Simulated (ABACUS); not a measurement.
# Energy of CuO along an even scaling of the cell

System: CuO (Pm-3m, 2 atoms in the cell).
Method: Kohn-Sham DFT of a periodic cell, PBE, PseudoDojo NC SR 0.4.1 PBE standard, no spin polarisation (ABACUS 3.10.1).

The 7 runs differ only in the geometry, by an even scaling of the cell at fixed fractional positions. The structure was built on a prototype by a generator; it need not be a known phase.

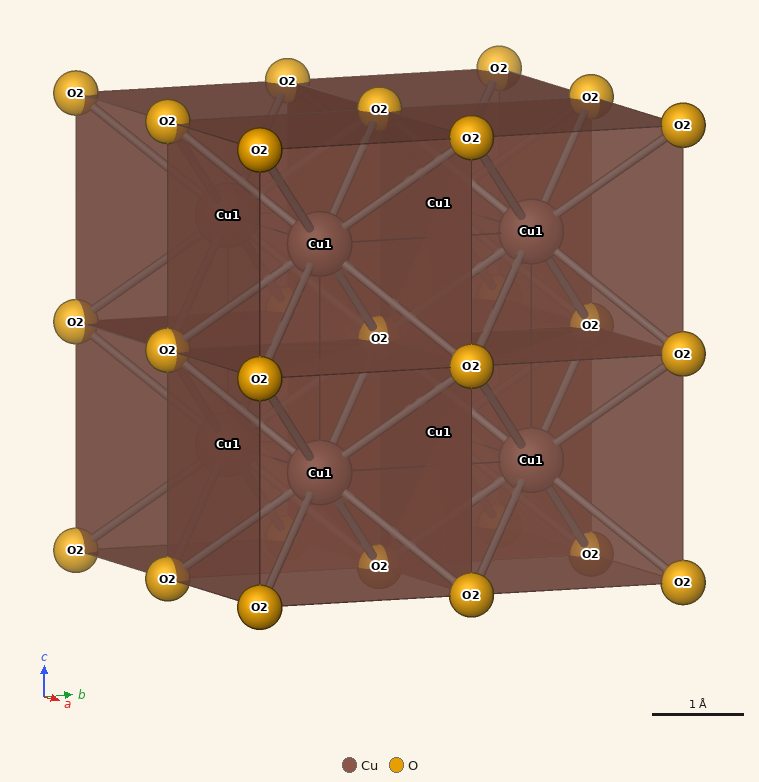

Figure 1. The structure of run 4 (polyhedral view of the cell of the calculation, seen slightly off an axis; polyhedra are completed across the faces of the cell; atoms are numbered from 1 in the order of the input).

## The input of run 4
```
INPUT_PARAMETERS
suffix              CuO
calculation         scf
basis_type          pw
pseudo_dir          ./
symmetry            1
dft_functional      pbe
ecutwfc             92
pseudo_rcut         7
nspin               1
nbands              17
ks_solver           dav
smearing_method     fd
smearing_sigma      0.00367493
scf_thr             1e-08
scf_nmax            100
mixing_type         broyden
mixing_beta         0.7
cal_force           1
cal_stress          1
kpar                4
```

## File STRU of run 4
```
ATOMIC_SPECIES
Cu 63.5460 Cu.upf
O 15.9990 O.upf

LATTICE_CONSTANT
1.8897261246

LATTICE_VECTORS
2.5525506100 0.0000000000 0.0000000000
0.0000000000 2.5525506100 0.0000000000
0.0000000000 0.0000000000 2.5525506100

ATOMIC_POSITIONS
Direct

Cu
0.0
1
0.0000000000 0.0000000000 0.0000000000 1 1 1

O
0.0
1
0.5000000000 0.5000000000 0.5000000000 1 1 1
```

## File KPT of run 4
```
K_POINTS
0
Gamma
10 10 10 0 0 0
```

Command:
```bash
OMP_NUM_THREADS=1 mpirun -np 4 abacus > log
```

Lattice vectors (Å) and fractional positions of run 4:
```
   2.552551    0.000000    0.000000
   0.000000    2.552551    0.000000
   0.000000    0.000000    2.552551
Cu  0.000000  0.000000  0.000000
O   0.500000  0.500000  0.500000
```

Run 5 differs from it as follows:
```diff
-2.5525506100 0.0000000000 0.0000000000
-0.0000000000 2.5525506100 0.0000000000
-0.0000000000 0.0000000000 2.5525506100
+2.5694554113 0.0000000000 0.0000000000
+0.0000000000 2.5694554113 0.0000000000
+0.0000000000 0.0000000000 2.5694554113
```

## Results, with one run withheld

| run | volume per atom (Å³) | free energy per atom, from the lowest run given (meV) | pressure (GPa) |
| --- | --- | --- | --- |
| 1 | 7.817 | 133.55 | 39.31 |
| 2 | 7.983 | 96.35 | 32.39 |
| 3 | 8.149 | 65.98 | 26.18 |
| 4 | 8.316 | 41.74 | 20.56 |
| 5 | 8.482 | ? | ? |
| 6 | 8.648 | 9.25 | 10.99 |
| 7 | 8.815 | 0.00 | 6.92 |

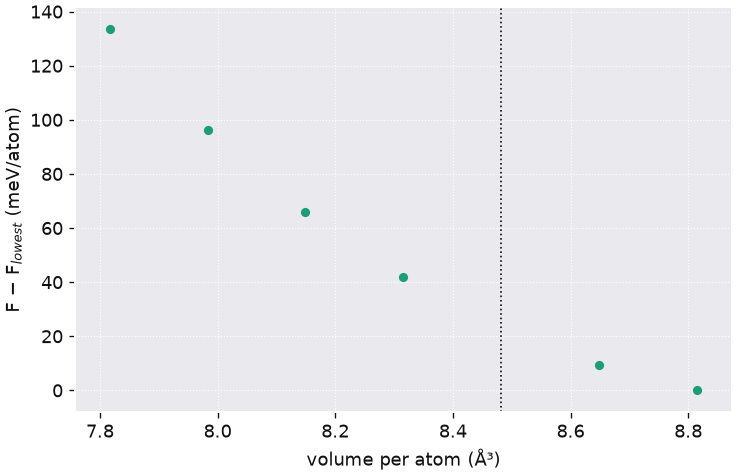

Figure 2. Free energy per atom of the runs given; the dotted line marks run 5.

What should run 5 give?

A cubic polynomial in V^(−2/3) (the Birch–Murnaghan form), fitted to the 6 runs given, misses them by at most 0.06 meV per atom. With x = V^(−2/3) − 0.24442 Å⁻², it reads F = 47.045 + 6938.9 x + 2.2877e+05 x² + 3.6184e+05 x³ (meV per atom). At run 5 it gives 23.01 meV per atom, and the run itself gives 23.02. The slope of the fit gives a pressure −dF/dV of 15.54 GPa there, and the run prints 15.60 GPa. The two needn't agree exactly: the fit is approximate, and the printed stress is taken on a finite basis. The fit has no minimum inside this range.

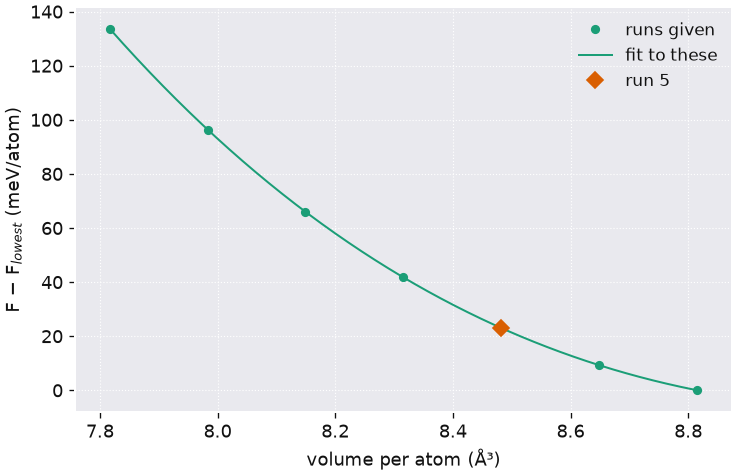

Figure 3. The fit and the withheld run.

## Some lines of the output (run 5)
```
[...]
 E_Fermi        1.3260111261         18.0413069260
 E_Fermi        1.1481648875         15.6215847130
 E_Fermi        1.1501960728         15.6492204069
 E_Fermi        1.1445485265         15.5723815977
 E_Fermi        1.1474372682         15.6116849449
 E_Fermi        1.1481219713         15.6210008092
 E_Fermi        1.1480010794         15.6193559901
 E_Fermi        1.1480092081         15.6194665870
 E_KS(sigma->0) -412.1225097991      -5607.2144073281
 E_Fermi        1.1479957662         15.6192836999
 final etot is -5607.2258287 eV
 EFERMI = 15.6192837 eV
 TOTAL-PRESSURE: 155.953814 KBAR
 !FINAL_ETOT_IS -5607.2258287351460240 eV
```

Notes: The run has no spin polarisation, so a magnetic state may lie lower.

Cost: 7 timed runs behind this (PBE equation of state; inputs of 2 atoms) took 6 to 7.2 s of wall time each (median 7.1 s), on 4 MPI ranks of AMD EPYC 7R43 (Zen 3). The hosts were shared, so the times are rough.
